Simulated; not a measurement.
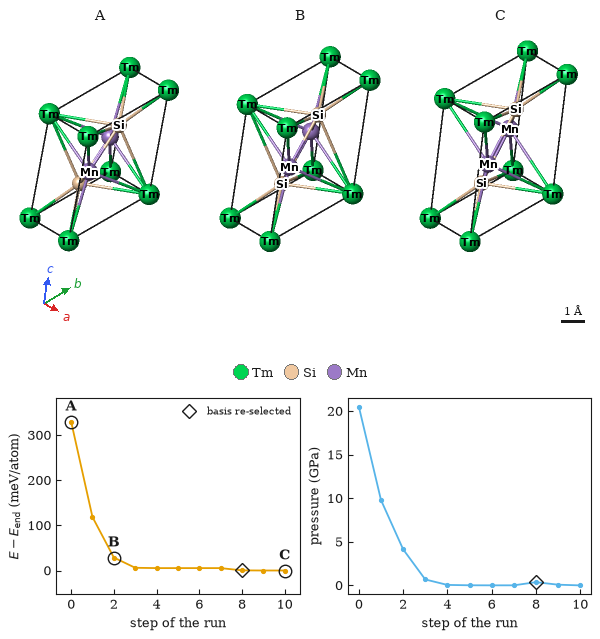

Frames of a relaxation of solid TmMn2Si2 (a generated structure, set up in I4/mmm), marked on the history of the run. Style: ball-and-stick. Shown: the cell of the calculation, slightly off an axis.

The start is a swapped structure.

Computed with an electronic-structure code, DFT, PAW plane waves, PBE+U. Settings: plane-wave cutoff 420 eV; k-point mesh 6 × 6 × 6; occupations fermi dirac; smearing width 0.0677 eV; collinear spin; U = 6.47 eV on Mn d; U = 2.79 eV on Tm f; cell and atoms relaxed; at most 60 steps.

### What happens along the run?

The run was cut off at its time limit before the relaxation converged, so the last structure is only a point on the way. The largest moves relative to the cell, 0.21 Å, are those of Si atoms. By element the largest moves are Si 0.21 Å, Tm 0.02 Å, Mn 0.01 Å. Cell: a = b 4.177 → 4.298 Å (+2.9 %), c 5.613 → 6.323 Å (+12.6 %), α 68.2° → 70.2°, β 68.2° → 70.2°. Volume +23.0 %. Near-neighbour distances that change, for instance: Si–Tm 3.574 → 4.367 Å, Mn–Tm 3.164 → 3.508 Å, Mn–Tm 3.189 → 3.509 Å, Mn–Si 2.402 → 2.676 Å. The space group (tolerance 0.01 Å) goes from P1 (No. 1) to I4/mmm (No. 139). After 9 accepted moves (10 points after the start) the energy has fallen by 330 meV per atom. The largest force component goes from 2.7 to 0.0038 eV/Å. Pressure: 20.50 GPa at the start and −0.01 GPa at the end. At 1 point the geometry stayed and the basis and grid were re-selected for the new cell (energy shift of 5.0 meV per atom at most each time). The program noted that the start was displaced slightly to test its symmetry. Energy changes below include the shifts from bases selected anew. From step 0 to 2: Si atoms move most (0.16 Å), volume +16.3 %, energy −301 meV per atom. From step 2 to 10: Si atoms move most (0.04 Å), volume +5.8 %, energy −28.8 meV per atom.

Run time: the run behind this (5 atoms in its input) was stopped at its time limit after 82 min of wall time on 2 threads of Arm Neoverse N1. Launch command: `dft run input.yaml --threads 2 --pin off --max-ram 4096MiB --backend cpu --events-out ev --progress --plain --runs-dir out`. The host was shared, and the program was a development build.
